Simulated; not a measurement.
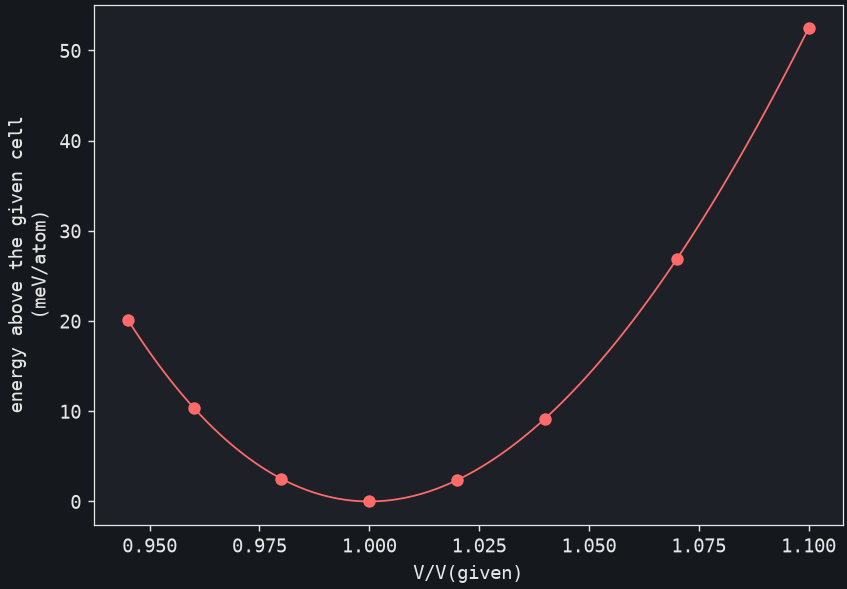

Plotted: energy above the given cell against V/V(given).

Computed with an electronic-structure code: plane-wave density functional theory, PAW datasets, Gaussian smearing 0.05 eV: equation of state, the given cell scaled in volume with shape and atoms relaxed at each volume (as far as symmetry leaves them free); third-order Birch-Murnaghan fit. Level: PBE, no spin polarisation.

> For which of these solids was it computed?
A. ThGe₂Rh₂, I4/mmm (No. 139), 18.4 Å³/atom
B. ThIr₂, Fd-3m (No. 227), 19.1 Å³/atom
C. ThB₆, Pm-3m (No. 221), 9.9 Å³/atom

C, ThB₆: energy above the given cell from 0.00 meV/atom to 52.46 meV/atom, V0 9.912 Å³/atom, B0 197 GPa. The others give: ThGe₂Rh₂, energy above the given cell from 0.00 meV/atom to 70.45 meV/atom, V0 18.38 Å³/atom, B0 148 GPa; ThIr₂, energy above the given cell from 0 meV/atom to 102 meV/atom, V0 19.07 Å³/atom, B0 203 GPa.

Timing: 24 of the runs behind this (inputs of 5 to 7 atoms) needed 2.8 to 47 s of wall time each (median 4 s), on 4 threads of Arm Neoverse V1. The hosts were shared, and the program was a development build.
